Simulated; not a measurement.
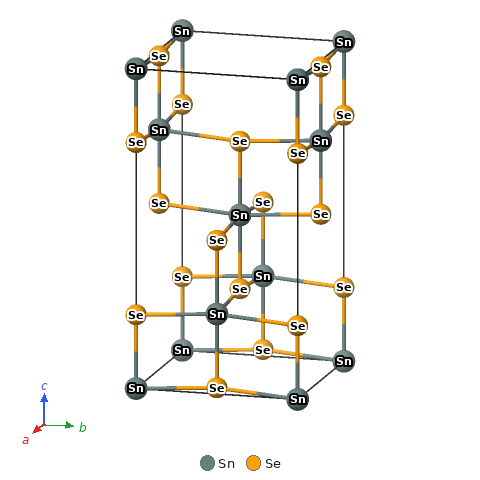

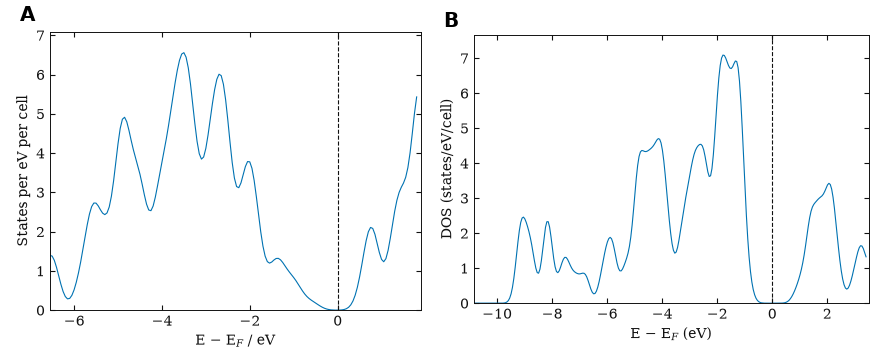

The first picture shows a structure, the second two computed total densities of states of different materials (energies from the Fermi level, put mid-gap where there is a gap; curves built from the levels of the k mesh are broadened by Gaussians of 0.3 to 0.4 eV). The structure was calculated with DFT, PBE0, plane waves, PAW, no spin polarisation.

Which plot belongs to the structure shown?

Answer. B. The structure is SnSe₂, space group I4_1/amd, 6 atoms in the cell, anatase type, and the calculation gives a gap of 1.7 eV. The other plot: A is SiGe, space group P6_3mc (No. 186), 8 atoms in the cell, 4H polytype type (HSE06, gap 1.1 eV).

Time and hardware: of two timed runs behind this, the shorter took 62 s of wall time and the longer 2 min, on one NVIDIA H100 GPU, with 2 threads of AMD EPYC 7R13 (Zen 3). Shared hosts; development build.
